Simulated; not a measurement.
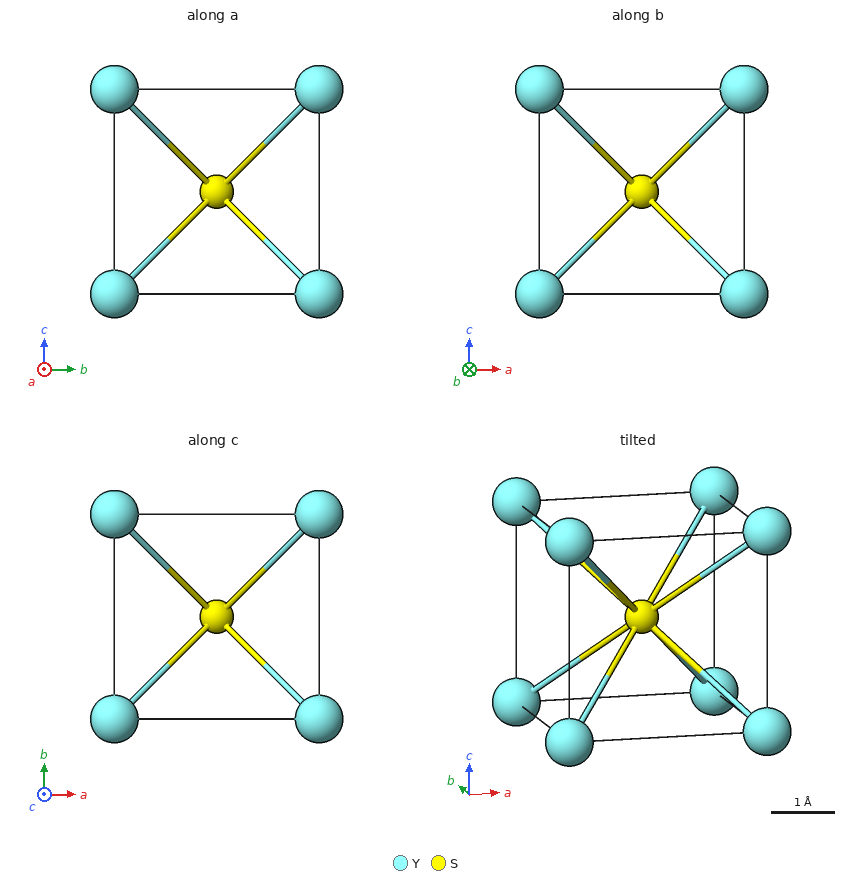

This ball-and-stick model is shown along the a axis, along the b axis, along the c axis and slightly off an axis. Atoms at the boundary of the conventional unit cell (the box) are drawn once for each face, edge or corner they touch.

Lattice parameters: a = 3.2947 Å, b = 3.2947 Å, c = 3.2947 Å, α = 90.000°, β = 90.000°, γ = 90.000°.

**Set out the cell and atoms as a CIF in P1 with every atom of the cell.**

```cif
data_structure
_symmetry_space_group_name_H-M 'P 1'
_symmetry_Int_Tables_number 1
_cell_length_a 3.2947
_cell_length_b 3.2947
_cell_length_c 3.2947
_cell_angle_alpha 90.000
_cell_angle_beta 90.000
_cell_angle_gamma 90.000
_cell_volume 35.77
loop_
_atom_site_label
_atom_site_type_symbol
_atom_site_fract_x
_atom_site_fract_y
_atom_site_fract_z
_atom_site_occupancy
Y1 Y 0.0000 0.0000 0.0000 1
S1 S 0.5000 0.5000 0.5000 1
```

Its origin is a structure type filled with these elements by a generator (whether the compound takes this form wasn't checked). Earlier steps of the study, as a rule a relaxation of our own, may have changed the cell and positions, so they can lie some per cent off the listed ones. It went into a calculation with the program.

At this level of theory the run's own cell isn't at rest (compressed, at 7 GPa), so its distances can differ from those at equilibrium, the more so the softer the solid.

The PBEsol single point behind this (2 atoms in its input) took 0.57 s of wall time on 4 threads of Arm Neoverse V2, with a peak memory of 0.31 GiB. Command: `dft run input.yaml --threads 4 --pin off --max-ram 8192MiB --backend cpu --events-out ev --progress --plain --runs-dir out`. The host was shared, and the program was a development build.
